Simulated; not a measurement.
Run report: Ir, single-point calculation (part 1 of 2)

Ir (slab, 6 atoms in the cell), computed with DFT, PBEsol, all-electron LAPW, scalar-relativistic, no spin polarisation.

Figures and captions count atoms from 1; the log counts them from 0 in places.

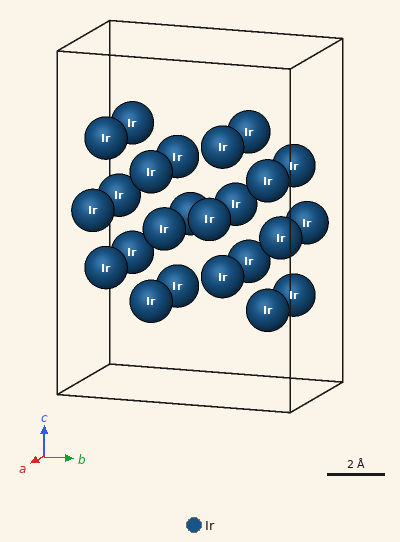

*The input geometry (spheres-only view of the 2 × 2 repeat of the cell, with the vacuum cut short, seen slightly off an axis). An atom can appear more than once, as a periodic image.*

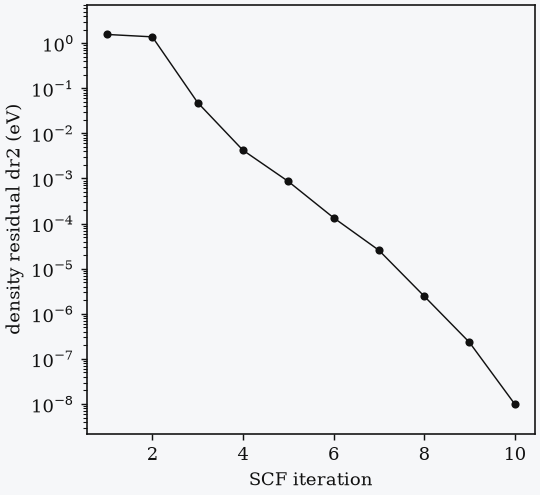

*Convergence of the self-consistent field: density residual dr2 against the SCF iteration.*

The residual falls at every step.

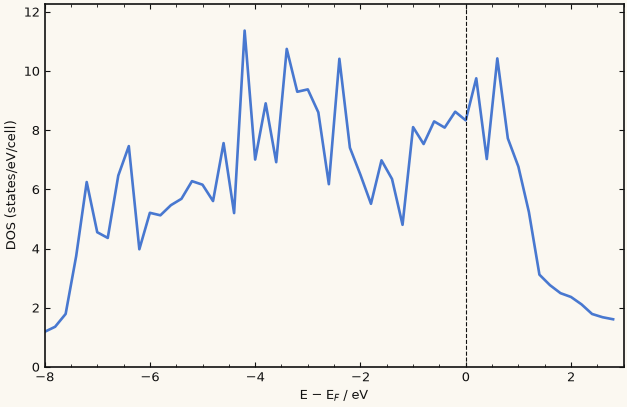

*Density of states, with energies from the Fermi level.*

There are states at the Fermi level: a metal at this level of theory.

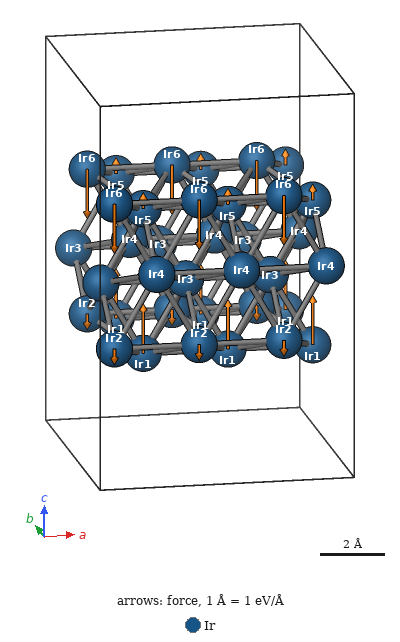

*Forces on the atoms as orange arrows (ball-and-stick view of the 3 × 2 repeat of the cell, with the vacuum cut short, seen slightly off an axis; atoms are numbered from 1 in the order of the input); the smallest are left out.*

The largest act on Ir1, Ir6 (1.64 eV/Å); Ir2, Ir5 (0.55 eV/Å). The geometry is not a stationary point of this energy.

These pictures come from the run below.

## Input file
```yaml
crystal:
  lattice:
    - [2.7192496415, 0.0, 0.0]
    - [0.0, 4.4080115152, 0.0]
    - [0.0, 0.0, 21.4949]
  atoms:
    - { symbol: Ir, position: [0.75, 0.75, 0.3721822781] }
    - { symbol: Ir, position: [0.25, 0.25, 0.4087016275] }
    - { symbol: Ir, position: [0.25, 0.75, 0.4817403253] }
    - { symbol: Ir, position: [0.75, 0.25, 0.5182596747] }
    - { symbol: Ir, position: [0.75, 0.75, 0.5912983725] }
    - { symbol: Ir, position: [0.25, 0.25, 0.6278177219] }
kpoints:
  mp_grid: { grid: [12, 8, 1] }
scf:
  occupations: { method: fermi_dirac, width: 0.05 }
hamiltonian:
  xc: pbesol
  pseudopotentials: { kind: all_electron, lapw: { basis_error: 0.001 } }
output:
  forces: true
  stress: true
  eigenvalues: true
  populations: true
  dos: { projected: true, de: 0.2, e_range: [-14, 8] }
efield:
  axis: 3
  amplitude: 0
  dipole_correction: true
```

Command:
```bash
dft run input.yaml --threads 2 --pin off --max-ram 4096MiB --backend cpu --events-out ev --progress --plain --runs-dir out
```

## Output
```
Ir: projections on atomic orbitals take those of the free atom 1s2 2s2 2p6 3s2 3p6 3d10 4s2 4p6 4d10 4f14 5s2 5p6 5d7 6s2, of charge +0.00 (hamiltonian.pseudopotentials.projection_atoms)
LAPW: plane waves up to 8.650 Å⁻¹, error target 1.0e-3 eV per atom; small_component_spin mean_spin; Ir in spheres of 1.353 Å, 41 of its electrons in bands, Dirac shells [] (how accurate: hamiltonian.pseudopotentials.lapw.basis_error, Limitations)
Engine: dft, aarch64-unknown-linux-gnu
Pseudopotentials: kind: all_electron
Pseudopotential: Ir, LAPW, valence charge 41, lapw/all_electron/scalar/gaussian/Ir, Koelling and Harmon's equation, gaussian nucleus
Functional definition: PBEsol
  exchange = pbesol_x
  correlation = pbesol_c
Crystal: 6 atoms, lattice volume = 257.648 Å³
Basis set: ecut = 285.07406063392216 eV, 2813 PW (Γ), exchange–correlation at level 2
Bands: 148, of which v1, the nominal top of the filled ones, is band 123 counted from 1 (122 counted from 0)
Symmetry: 4 space group operations
k-points: 35 of 96
Non-local potential: Ir, projectors of the file, none
Initial density: superposition of atomic densities (neutral atoms: chi_scale 0, normalization atom)
Initial wavefunctions: plane waves of lowest kinetic energy (no species holds an atomic orbital)
Functional: x = pbesol(κ = 0.804, μ = 0.12345679012345678), c = pbesol(β = 0.046)
iter 1 solved again at ethr=6.35e-4 eV; its pass at ethr=1.00e-1 eV (dr2=1.56e0 eV) is discarded
SCF iter   1: F=—  HF=-2909334.354647 eV  |F-HF|=—  |Δ(HF+E_count)|=         —  Δρ=1.66e-2  dr2=1.56e0  ethr=6.35e-4  p=-0.000 e·Å  D=-8.91e-14 V/Å  ΔV_dip=0.00 eV  dr2_dipole=3.08e-24  V_vac-E_F(+/−)=6.58/6.58 eV  ⟨swp⟩=2.7  Hψ=32443  notcnv=0
efield: sawtooth ramp at fractional position 0.9500 (placed from the atoms, in the widest stretch of the axis that holds none; the zero of the levels goes with the place), width 0.1000; the density the first Hamiltonian is built on has a dipole p = 0.000 e·Å; the dipole correction subtracts the counter field D = 8.35e-14 V/Å, which shifts the + side's vacuum level by -0.00 eV against the − side's; the planar-averaged density in the ramp window peaks in size at 1.6e-7 e/Å³
preconditioner: auto → LDOS  [metal: Δε(μ)=0.012 eV  Ē_g=10.765 eV  σ=0.050 eV  W_gap=0.06  n_scr=66 (ndim 8)  ℏωp=17.0 eV  f_vac=0.624  D(μ)=8.17/eV (n_scr^D=52)  β→1.0]
SCF iter   2: F=—  HF=-2909334.307732 eV  |F-HF|=—  |Δ(HF+E_count)|=   4.69e-2  Δρ=1.34e-2  dr2=1.38e0  ethr=6.35e-4  p=-0.000 e·Å  D=-4.51e-6 V/Å  ΔV_dip=0.00 eV  dr2_dipole=3.82e-8  V_vac-E_F(+/−)=5.62/5.62 eV  ⟨swp⟩=3.0  Hψ=17321  notcnv=0
iter 3 solved again at ethr=1.96e-5 eV; its pass at ethr=5.63e-4 eV (dr2=4.82e-2 eV) is discarded
SCF iter   3: F=—  HF=-2909333.635754 eV  |F-HF|=—  |Δ(HF+E_count)|=   6.72e-1  Δρ=2.88e-3  dr2=4.83e-2  ethr=1.96e-5  p=-0.000 e·Å  D=-5.57e-7 V/Å  ΔV_dip=0.00 eV  dr2_dipole=9.32e-13  V_vac-E_F(+/−)=5.88/5.88 eV  ⟨swp⟩=2.0  Hψ=26791  notcnv=0
SCF iter   4: F=—  HF=-2909333.616552 eV  |F-HF|=—  |Δ(HF+E_count)|=         —  Δρ=9.54e-4  dr2=4.24e-3  ethr=1.96e-5  p=-0.000 e·Å  D=-5.00e-7 V/Å  ΔV_dip=0.00 eV  dr2_dipole=1.18e-10  V_vac-E_F(+/−)=5.73/5.73 eV  ⟨swp⟩=2.8  Hψ=15495  notcnv=0
the basis was enlarged: its passes take 2.1 MiB over the memory plan, 2 of 2 planned eigensolver slots
SCF iter   5: F=—  HF=-2909333.615775 eV  |F-HF|=—  |Δ(HF+E_count)|=   7.77e-4  Δρ=4.03e-4  dr2=8.63e-4  ethr=1.72e-6  p=-0.000 e·Å  D=-2.59e-7 V/Å  ΔV_dip=0.00 eV  dr2_dipole=5.33e-11  V_vac-E_F(+/−)=5.65/5.65 eV  ⟨swp⟩=3.0  Hψ=15582  notcnv=0
SCF iter   6: F=—  HF=-2909333.615820 eV  |F-HF|=—  |Δ(HF+E_count)|=   4.46e-5  Δρ=1.42e-4  dr2=1.35e-4  ethr=3.51e-7  p=-0.000 e·Å  D=-2.18e-7 V/Å  ΔV_dip=0.00 eV  dr2_dipole=1.61e-11  V_vac-E_F(+/−)=5.62/5.62 eV  ⟨swp⟩=3.0  Hψ=15291  notcnv=0
SCF iter   7: F=—  HF=-2909333.615820 eV  |F-HF|=—  |Δ(HF+E_count)|=   1.60e-7  Δρ=5.61e-5  dr2=2.57e-5  ethr=5.47e-8  p=-0.000 e·Å  D=-1.65e-7 V/Å  ΔV_dip=0.00 eV  dr2_dipole=1.99e-13  V_vac-E_F(+/−)=5.60/5.60 eV  ⟨swp⟩=3.0  Hψ=15338  notcnv=0
SCF iter   8: F=—  HF=-2909333.615825 eV  |F-HF|=—  |Δ(HF+E_count)|=   4.91e-6  Δρ=1.97e-5  dr2=2.47e-6  ethr=1.04e-8  p=-0.000 e·Å  D=-8.15e-8 V/Å  ΔV_dip=0.00 eV  dr2_dipole=1.79e-12  V_vac-E_F(+/−)=5.60/5.60 eV  ⟨swp⟩=3.0  Hψ=15855  notcnv=0
SCF iter   9: F=—  HF=-2909333.615824 eV  |F-HF|=—  |Δ(HF+E_count)|=   3.66e-7  Δρ=4.89e-6  dr2=2.33e-7  ethr=1.00e-9  p=-0.000 e·Å  D=-5.71e-8 V/Å  ΔV_dip=0.00 eV  dr2_dipole=1.07e-12  V_vac-E_F(+/−)=5.59/5.59 eV  ⟨swp⟩=3.0  Hψ=15463  notcnv=0
SCF iter  10: F=-2909333.615825 eV  HF=-2909333.615825 eV  |F-HF|=4.42e-8  |Δ(HF+E_count)|=   1.97e-7  Δρ=1.70e-6  dr2=9.99e-9  ethr=9.47e-11  p=-0.000 e·Å  D=-2.79e-8 V/Å  ΔV_dip=0.00 eV  dr2_dipole=1.50e-13  V_vac-E_F(+/−)=5.59/5.59 eV  ⟨swp⟩=2.8  Hψ=15082  notcnv=0
SCF 1 converged in 10 iterations: F = -2909333.615825 eV  dr2 = 9.99e-9
SCF converged after 10 iterations
Free energy (F): -2909333.615825 eV
Harris-Foulkes:  -2909333.615825 eV  (|F-HF|=4.42e-8)
Internal energy: -2909333.539798 eV  (E = F + TS)
E sigma→0 (E₀):  -2909333.577811 eV
Entropy (-TS):   -0.076027 eV (-12.671 meV/atom)
Fermi energy:    6.697961 eV
Dipole field:    D = -0.000000 V/Å  (p = -0.000000 e·Å, saw-weighted, corrected)
Work function:   Φ+ = 5.5940 eV   Φ− = 5.5940 eV
Levels:          The Fermi level and band energies are counted from a zero that moves with the ramp; work functions are not
--- Per-component energies (eV) ---
  E_band       = -23319.158599
  E_kinetic    = 3291698.373560
  E_xc         = -56017.724279
  E_efield     = 0.000000  (sawtooth field / dipole correction)
  E_electrostatic = -6145014.189078  (all electrons and nuclei)
  E_smearing   = -0.076027  (= −TS)
  E_closure    = 0.000000  (closes the sum)
  E_atoms      = -2909277.223567  (free atoms, spherical and without spin; not in F)
  Σ components = -2909333.615825   (vs F -2909333.615825, Δ=0.00e0)
  Basis errors (estimates in eV, not in F): energy 3.3e-4 per atom: plane waves 2.9e-4 (1.6e-4 summed), levels above the bands 3.5e-107, relativity 8.3e-8, radial functions 4.1e-5, core shells 4.4e-7; eigenvalues (radial functions only) 7.0e-7; not estimated: angular momenta, meshes, grids; target (lapw.basis_error) 1.0e-3; muffin-tin radii Ir 1.353 Å
--- Forces (eV/Å), atoms counted from 1 ---
  atom   1  Ir    -0.00000000     0.00000000     1.64099589
  atom   2  Ir     0.00000000     0.00000000    -0.54737223
  atom   3  Ir     0.00000000     0.00000000    -0.01420353
  atom   4  Ir    -0.00000000    -0.00000000     0.01420220
  atom   5  Ir    -0.00000000    -0.00000000     0.54737197
  atom   6  Ir     0.00000000    -0.00000000    -1.64099438
  max |Σ_I F_I| component: 6.21e-8 eV/Å
--- Stress (GPa, compression-positive) ---
       -6.699708       0.000000       0.000000
        0.000000      -4.786074      -0.000000
        0.000000      -0.000000      -4.262645
  P = ⅓ Tr σ = -5.2495 GPa (-52.495 kbar)
--- Band table (eV; the first three rows and the last of 35) ---
  k-point 0: bands = ["-278.7264", "-278.7264", "-278.7080", "-278.7080", "-278.6938", "-278.6938", "-278.6895", "-278.6895", "-278.6824", "-278.6824", "-278.3773", "-278.3773", "-278.3644", "-278.3644", "-278.3578", "-278.3578", "-278.3555", "-278.3555", "-278.3435", "-278.3435", "-278.0264", "-278.0264", "-278.0228", "-278.0228", "-277.9793", "-277.9793", "-277.9440", "-277.9440", "-277.8898", "-277.8898", "-86.2303", "-86.1832", "-85.8429", "-85.8415", "-85.4494", "-85.4494", "-50.6047", "-50.6046", "-50.6033", "-50.6031", "-50.5785", "-50.5774", "-50.5750", "-50.5714", "-50.5690", "-50.5688", "-50.5675", "-50.5644", "-50.5630", "-50.5626", "-50.2519", "-50.2519", "-50.2510", "-50.2509", "-50.2459", "-50.2459", "-50.2350", "-50.2349", "-50.2298", "-50.2298", "-50.2212", "-50.2212", "-50.2204", "-50.2204", "-49.9175", "-49.9175", "-49.9143", "-49.9143", "-49.8693", "-49.8693", "-49.8558", "-49.8558", "-49.8296", "-49.8296", "-49.7781", "-49.7781", "-49.7739", "-49.7739", "-43.3403", "-43.1859", "-43.1208", "-42.9404", "-42.9317", "-42.8103", "-42.7805", "-42.6793", "-42.6049", "-42.5466", "-42.4805", "-42.4719", "-42.1898", "-42.1876", "-42.1455", "-42.1452", "-42.1425", "-42.1395", "-3.5501", "-1.5085", "-0.6310", "-0.5450", "-0.2152", "0.5321", "0.6075", "2.5533", "2.6370", "2.8229", "3.0280", "3.2409", "3.3016", "3.6155", "3.7202", "3.8665", "3.9766", "4.2425", "4.2652", "4.3125", "4.4706", "4.5820", "4.8865", "5.1490", "5.6098", "5.7127", "6.0633", "6.0919", "7.2866", "7.4236", "7.4253", "8.0417", "8.0500", "8.0797", "8.1618", "11.6206", "11.8023", "12.3381", "12.6060", "13.9183", "13.9379", "14.2632", "14.4150", "15.0220", "15.1325", "15.7874", "17.3080", "17.4101", "18.8480", "19.0556", "19.1840", "19.5588"]
```

Cost: the run behind this (6 atoms in its input) took 8.2 min on 2 threads of Arm Neoverse V2, with a peak memory of 2 GiB. The host was shared, and the program was a development build.
